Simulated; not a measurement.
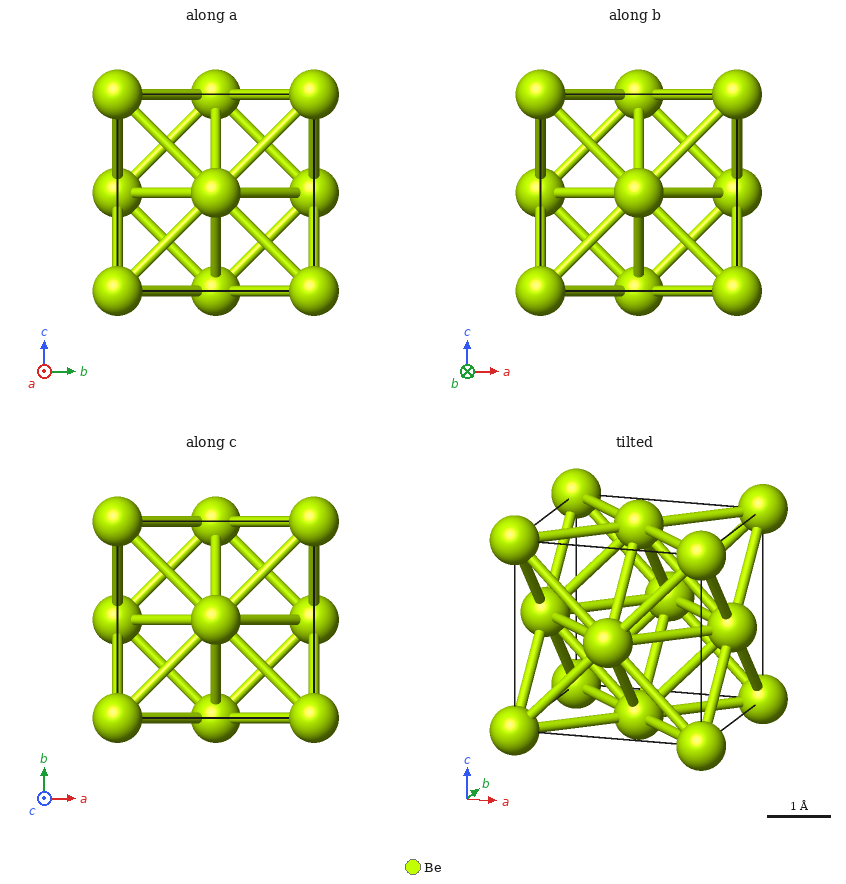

Structure drawing (ball-and-stick), viewed along the a axis, along the b axis, along the c axis and slightly off an axis. The conventional unit cell is outlined; an atom on or near a face, edge or corner is repeated at each equivalent position.

Lattice parameters: a = 3.1462 Å, b = 3.1462 Å, c = 3.1462 Å, α = 90.000°, β = 90.000°, γ = 90.000°.

Set out the cell and atoms as a CIF with its space group and independent sites.

Answer.
```cif
data_structure
_symmetry_space_group_name_H-M 'F m -3 m'
_symmetry_Int_Tables_number 225
_cell_length_a 3.1462
_cell_length_b 3.1462
_cell_length_c 3.1462
_cell_angle_alpha 90.000
_cell_angle_beta 90.000
_cell_angle_gamma 90.000
_cell_volume 31.14
loop_
_atom_site_label
_atom_site_type_symbol
_atom_site_symmetry_multiplicity
_atom_site_Wyckoff_symbol
_atom_site_fract_x
_atom_site_fract_y
_atom_site_fract_z
_atom_site_occupancy
Be1 Be 4 a 0.0000 0.0000 0.0000 1
```

Provenance: a structure type filled with this element by a generator (whether the element takes this form wasn't checked). Earlier steps of the study may have refined or changed the cell and positions. It was run through an electronic-structure code as a DFT input.

Run time: the PBEsol single point behind this (8 atoms in its input) took 1.6 s of wall time on one thread (processor not recorded). The program was a development build.
